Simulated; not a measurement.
## Electronic structure of ScAlN₂ in real space

```yaml
crystal:
  lattice:
    - [5.78189, 0.00000, 0.00000]
    - [0.00000, 6.78141, 0.00000]
    - [0.00000, 0.00000, 5.03630]
  atoms:
    - { symbol: Sc, position: [0.40723, 0.12413, 0.48076] }
    - { symbol: Sc, position: [0.90723, 0.37587, 0.48076] }
    - { symbol: Sc, position: [0.09277, 0.62413, 0.98076] }
    - { symbol: Sc, position: [0.59277, 0.87587, 0.98076] }
    - { symbol: Al, position: [0.42395, 0.62637, 0.49620] }
    - { symbol: Al, position: [0.57605, 0.37363, 0.99620] }
    - { symbol: Al, position: [0.92395, 0.87363, 0.49620] }
    - { symbol: Al, position: [0.07605, 0.12637, 0.99620] }
    - { symbol: N, position: [0.43868, 0.61000, 0.87347] }
    - { symbol: N, position: [0.56132, 0.39000, 0.37347] }
    - { symbol: N, position: [0.59866, 0.85985, 0.40757] }
    - { symbol: N, position: [0.40134, 0.14015, 0.90757] }
    - { symbol: N, position: [0.93868, 0.89000, 0.87347] }
    - { symbol: N, position: [0.06132, 0.11000, 0.37347] }
    - { symbol: N, position: [0.90134, 0.35985, 0.90757] }
    - { symbol: N, position: [0.09866, 0.64015, 0.40757] }
```

Space group Pna2₁; a generated structure, not necessarily the stable one.

The calculation used DFT PBE, scalar-relativistic, plane waves, PAW.

In a PAW calculation such maps are meaningful between the atoms, not at the nuclei.

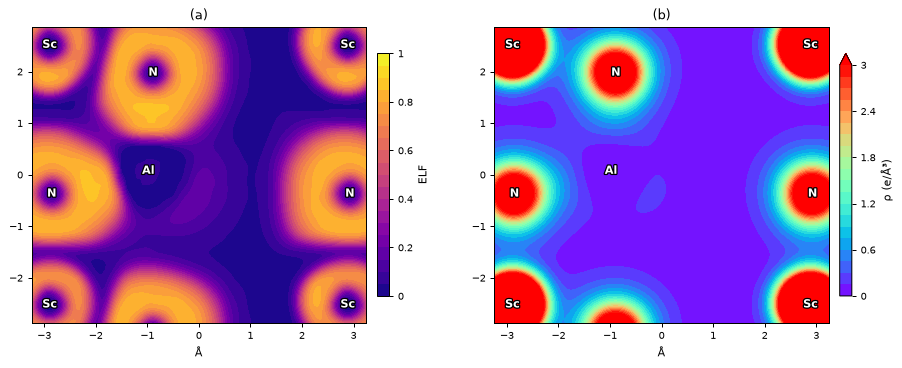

Figure 1. (a) ELF; (b) valence charge density (pseudo) on the (010) plane of the conventional cell.

Interpret the plot.

Atoms in the plane: Sc, Al and N.
Al–N (1.91 Å): the density is about 0.65 e/Å³ at the midpoint; the ELF peaks at about 0.85 in the valence shell of N, 0.7 Å from its nucleus, and is about 0.85 at the midpoint.
Sc–N (2.07 Å): the density is about 0.6 e/Å³ at the midpoint; the ELF peaks at about 0.85 in the valence shell of N, 0.6 Å from its nucleus, and is about 0.25 at the midpoint (no localised pair shows between them).
Al–N (1.94 Å): ρ at the midpoint is about 0.62 e/Å³; the ELF peaks at about 0.85 in the valence shell of N, 0.7 Å from its nucleus, and is about 0.85 at the midpoint.
Sc–N (2.15 Å): ρ is about 0.5 e/Å³ halfway; the ELF peaks at about 0.85 in the valence shell of N, 0.6 Å from its nucleus, and is about 0.20 at the midpoint; no localised pair shows between them.
Between the atoms the lowest density in this plane is 0.03 e/Å³.
The features right at Sc lie inside the PAW spheres, where the map follows smoothed inner orbitals and isn't to be read closely.

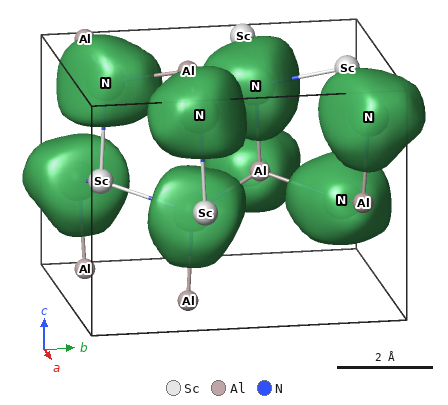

Figure 2. Isosurface of the ELF at 0.65 (green), seen slightly off an axis. Only the valence region is drawn (cores and ρ < 0.01 e/Å³ removed). Sticks mark near contacts.

Describe the localisation domains.

At this value the surface marks out eight regions on N in which the atom's valence shell and bonds are merged, counted in one cell of 16 atoms. Any copies at cell faces, edges or corners count once. Profiles from the grid: Al–N (1.89 Å): the ELF peaks at about 0.90 in the valence shell of N, 0.8 Å from its nucleus, and is about 0.85 at the midpoint.

Does the calculation make it a metal, or give it a gap?

It is gapped, with a Kohn–Sham gap of 3.1 eV on the k-point mesh (the band edges may lie off the mesh, which would make the gap smaller).

Timing: the PBE cell relaxation behind this (16 atoms in its input) took 84 s (wall time) on one thread of Intel Xeon 6975P-C (Granite Rapids), with a peak memory of 0.65 GiB. Launch command: `dft run input.yaml --threads 1 --pin off --max-ram 2560MiB --backend cpu --events-out ev --progress --plain --runs-dir out`. The host was shared with other jobs. The program was a development build.
